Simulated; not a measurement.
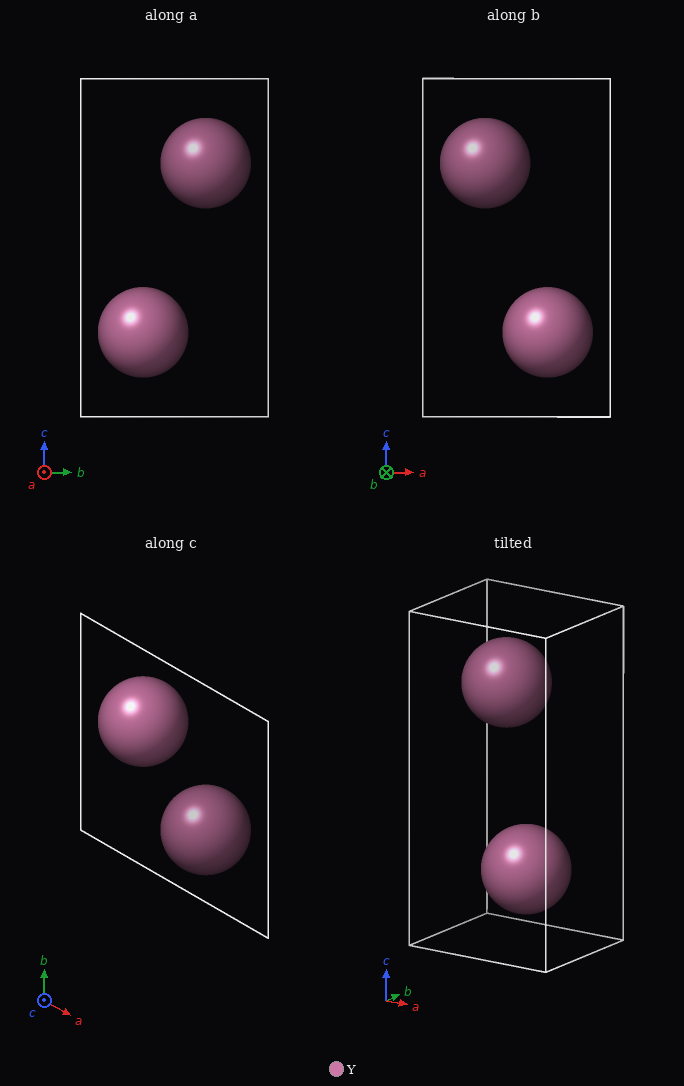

We look at a spheres-only model of the crystal along the a axis, along the b axis, along the c axis and slightly off an axis. The unit cell is drawn as a box.

Lattice parameters: a = 3.7346 Å, b = 3.7349 Å, c = 5.8304 Å, α = 89.969°, β = 90.063°, γ = 119.997°.

**Set out the cell and atoms as a CIF in P1 with every atom of the cell.**

```cif
data_structure
_symmetry_space_group_name_H-M 'P 1'
_symmetry_Int_Tables_number 1
_cell_length_a 3.7346
_cell_length_b 3.7349
_cell_length_c 5.8304
_cell_angle_alpha 89.969
_cell_angle_beta 90.063
_cell_angle_gamma 119.997
_cell_volume 70.43
loop_
_atom_site_label
_atom_site_type_symbol
_atom_site_fract_x
_atom_site_fract_y
_atom_site_fract_z
_atom_site_occupancy
Y1 Y 0.3333 0.6667 0.7500 1
Y2 Y 0.6666 0.3333 0.2500 1
```

Starting structure: a structure type filled with this element by a generator (whether the element takes this form wasn't checked). Earlier steps of the study may have refined or changed the cell and positions. It was run through an electronic-structure code as a DFT input.

The revPBE equation of state behind this (2 atoms in its input) took 7.2 s on 2 threads of Arm Neoverse V1. The host was shared, and the program was a development build.
